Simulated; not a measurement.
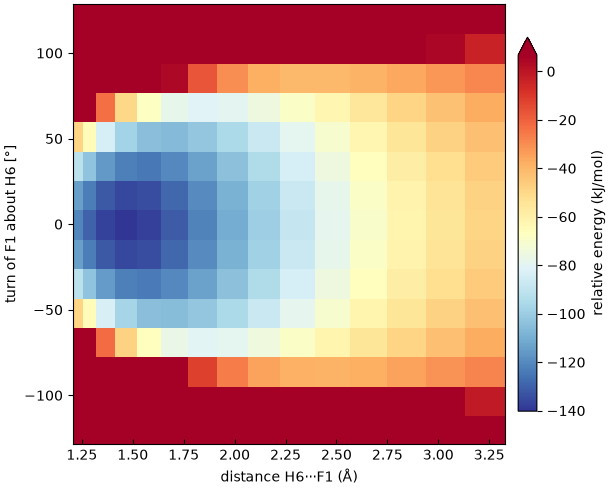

Energy landscape of the pair F···CHF₃, charge −1. The turn is about an axis along (0.02, −0.99, −0.12) in the frame of the relaxed pair, normal to the line between the partners. The first coordinate is: distance H6···F1; the second: turn of F1 about H6. Grid: 15 × 15 points. Energies: kJ/mol, counted from the ion and the molecule far apart, frozen as in the relaxed pair, each in its own basis (no counterpoise correction). Energies and slopes of some neighbouring points disagree (a jump in structure or state, or too coarse a mesh). Computed with RKS PBE0-D4/def2-SVPD.

The picture shows one coloured cell a grid point, one colour for all values above the top of the scale. 

Where are the lowest and the highest points?

The lowest grid point is at distance H6···F1 = 1.461 Å, turn of F1 about H6 = 0.0°, −140 kJ/mol from the ion and the molecule far apart, frozen as in the relaxed pair, each in its own basis (no counterpoise correction). The highest grid point, distance H6···F1 = 1.576 Å, turn of F1 about H6 = −120.0°, lies 2303 kJ/mol above the lowest.

Grid values (kJ/mol):

```
turn of F1 about H6 ↓, distance H6···F1 →  1.230  1.279  1.361  1.461  1.576  1.703  1.840  1.988  2.143  2.307  2.478  2.657  2.842  3.033  3.230
                                    120.0   1856   1888   1943   1998   2028   2010   1928   1779   1552   1273    961    656    408    234    125
                                    102.9    652    617    564    508    449    388    322    253    188    128     80     44     20      5     −4
                                     85.7    206    170    120     73     34      4    −17    −30    −38    −41    −41    −39    −36    −32    −29
                                     68.6     32      8    −23    −50    −68    −78    −81    −80    −75    −69    −62    −55    −49    −43    −37
                                     51.4    −49    −65    −84    −98   −105   −106   −102    −96    −88    −79    −70    −62    −55    −48    −42
                                     34.3    −92   −103   −116   −123   −124   −121   −113   −104    −94    −84    −75    −66    −59    −52    −46
                                     17.1   −114   −123   −132   −136   −134   −129   −120   −109    −98    −88    −78    −69    −61    −54    −48
                                      0.0   −121   −129   −137   −140   −138   −131   −122   −111   −100    −89    −79    −70    −62    −55    −49
                                    −17.1   −114   −123   −132   −136   −134   −129   −120   −109    −98    −88    −78    −69    −61    −54    −48
                                    −34.3    −92   −103   −116   −123   −124   −121   −113   −104    −94    −84    −75    −66    −59    −52    −46
                                    −51.4    −49    −64    −84    −98   −105   −106   −102    −96    −87    −79    −70    −62    −55    −48    −42
                                    −68.6     34      9    −22    −48    −67    −77    −80    −79    −75    −69    −62    −55    −49    −43    −37
                                    −85.7    213    177    127     80     40     10    −12    −26    −35    −38    −39    −38    −35    −32    −28
                                   −102.9    683    650    600    547    490    427    359    286    214    149     95     54     26      9     −1
                                   −120.0   1948   1990   2058   2125   2163   2138   2040   1902   1686   1405   1078    745    465    267    143
```

The whole map (225 points run) took 7.6 min on 1 thread of Intel(R) Xeon(R) 6975P-C (Granite Rapids), with other jobs on the host.
